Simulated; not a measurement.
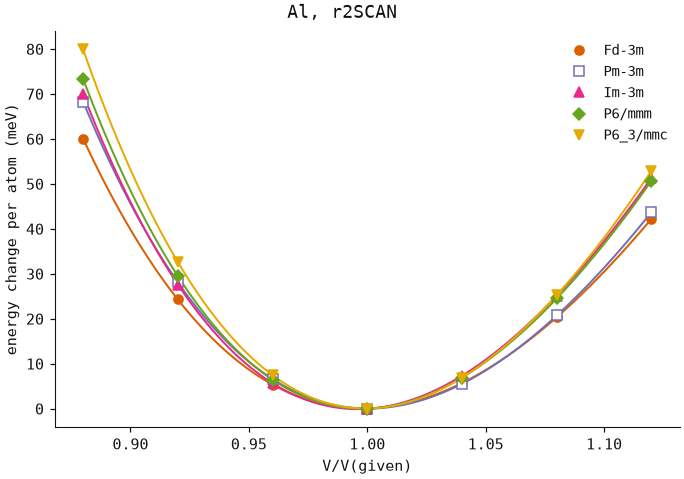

Plotted: energy change per atom against V/V(given), with one curve for each structure, for Al. Each energy curve has its own zero, so the curves don't rank the structures.

Method: plane-wave DFT, scalar-relativistic PAW made under PBE with cores redone for the functional, no dispersion; the given relaxed cell is scaled uniformly, energy at zero smearing counts from the unscaled cell, pressure at the given Fermi-Dirac smearing is positive in compression. Level: r2SCAN, no spin polarisation.

| setting | value |
| --- | --- |
| wave cutoff | 500 eV |
| smearing width | 0.1 eV |

Settings that differ: Fd-3m: k mesh 10×10×10; Pm-3m: k mesh 13×13×13; Im-3m: k mesh 16×16×16; P6/mmm: k mesh 9×9×13; P6_3/mmc: k mesh 14×14×8; V(given) differs: Fd-3m 27.37 Å³/atom, Pm-3m 19.82 Å³/atom, Im-3m 16.24 Å³/atom, P6/mmm 16.50 Å³/atom, P6_3/mmc 16.01 Å³/atom.

Cost: 35 timed runs behind this (r2SCAN equation of state) took 2 to 12 s of wall time each (median 4.9 s), on one thread of Intel Xeon Platinum 8259CL (Skylake/Cascade Lake). The hosts were shared, so the times are rough. The program was a development build.
